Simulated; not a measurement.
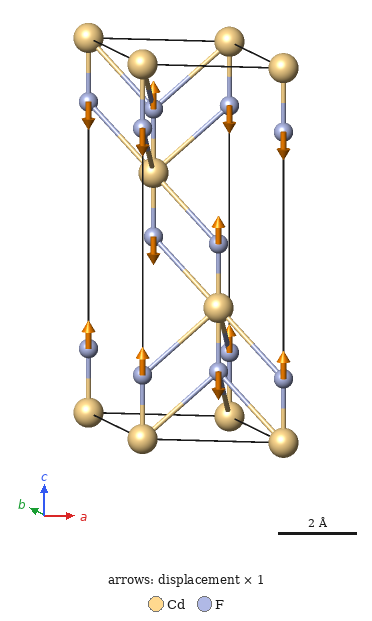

This is a relaxation of solid CdF$_{2}$ (a generated structure, set up in R-3m) (coarse preliminary run). The starting structure is drawn; orange arrows show the displacements (the part carried along by the change of the cell is left out), at their true length.

Style: ball-and-stick. Shown: the conventional cell (3 times the calculation's cell), slightly off an axis. Lengths and directions refer to the drawn axes.

These are results of DFT PBE, scalar-relativistic, plane waves, PAW, not measurements. Set-up: plane-wave cutoff 420 eV; k-point mesh 6 × 6 × 6; occupations gaussian; smearing width 0.1 eV; no spin polarisation; cell and atoms relaxed; force threshold 0.04 eV/Å; at most 70 steps.

Q: Which element moves most?

A: Fluorine: up to 0.75 Å, against 0.00 Å for cadmium.

Q: Describe the change and its energy.

A: Over 7 accepted moves (9 points after the start) the energy falls by 1782 meV per atom. Largest force component: 10 eV/Å at the start, 0.0016 eV/Å at the end. The pressure goes from 67.72 to 0.15 GPa. The SCF was repeated twice at an unchanged geometry on a basis and grid sized afresh for the cell, which shifted the energy by 5.6 meV per atom at most. The largest moves relative to the cell, 0.75 Å, are those of F atoms. Cd stays in place. The drawn cell changes as follows: a = b 3.689 → 3.864 Å (+4.8 %), c 9.924 → 9.537 Å (−3.9 %); the volume changes by +5.4 %. Among the contacts that change: Cd–F 1.694 → 2.382 Å, Cd–F 2.672 → 2.369 Å. The space group, which depends on the tolerance, stays R-3m (No. 166).

Timing: the PBE cell relaxation behind this (3 atoms in its input) took 15 s of wall time on one thread of Intel Xeon Platinum 8375C (Ice Lake), with a peak memory of 0.36 GiB. The command was `dft run input.yaml --threads 1 --pin off --max-ram 2048MiB --backend cpu --events-out ev --progress --plain --runs-dir out`. The host was shared with other jobs. The program was a development build.
